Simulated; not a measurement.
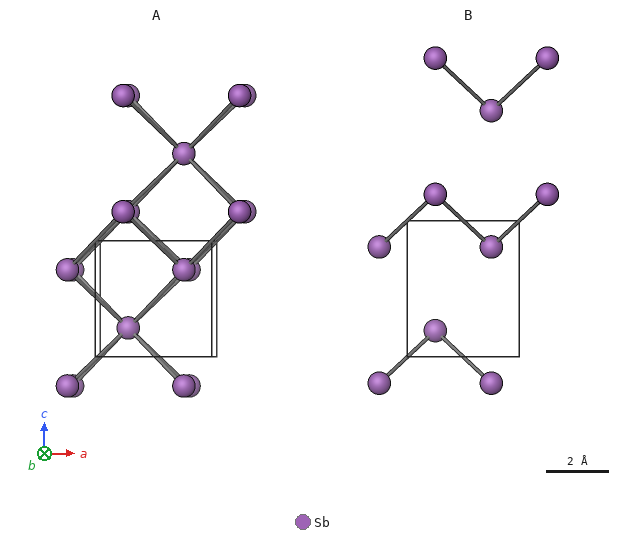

Two geometries of solid Sb (a generated structure, set up in Cmme), drawn at one scale. One is the start of a relaxation, the other its converged end. Style: ball-and-stick. Shown: the cell of the calculation, repeated 1 × 1 × 2 with one cell outlined, along the b axis.

Level of theory: DFT PBE, scalar-relativistic, plane waves, PAW. (plane-wave cutoff 420 eV; k-point mesh 16 × 16 × 12; occupations gaussian; smearing width 0.1 eV; no spin polarisation; cell and atoms relaxed; force threshold 0.01 eV/Å; at most 80 steps)

Question: Which of the two is the end point?

Answer: Structure A is the relaxed one. After 13 accepted moves (17 points after the start) the energy has fallen by 43.6 meV per atom. Largest force component: 0.08 eV/Å at the start, 0.00035 eV/Å at the end. Pressure: −0.02 GPa at the start and −0.01 GPa at the end. The line search rejected the trial steps at points 3, 8, 15 of the run, counted from 0. At 1 point the geometry stayed and the basis and grid were re-selected for the new cell (energy shift of 0.2 meV per atom at most each time). The largest moves relative to the cell, 0.22 Å, are those of Sb atoms. Cell: a = b 3.661 → 3.793 Å (+3.6 %), c 4.435 → 3.780 Å (−14.7 %), γ 95.1° → 90.0°. Volume −8.1 %. Among the contacts that change: Sb–Sb 3.836 → 3.282 Å, Sb–Sb 3.678 → 3.281 Å, Sb–Sb 3.005 → 3.280 Å, Sb–Sb 3.196 → 3.281 Å. Among the angles between lasting bonds that change: Sb–Sb–Sb 115.3° → 109.7°. The space group (tolerance 0.01 Å) goes from Cmme (No. 67) to I4/mmm (No. 139).

Run time: the PBE cell relaxation behind this (2 atoms in its input) needed 9.5 min on one thread of Arm Neoverse V2, with a peak memory of 0.72 GiB. Command: `dft run input.yaml --threads 1 --pin off --max-ram 2560MiB --backend cpu --events-out ev --progress --plain --runs-dir out`. The host was shared, so the time is rough. The program was a development build.
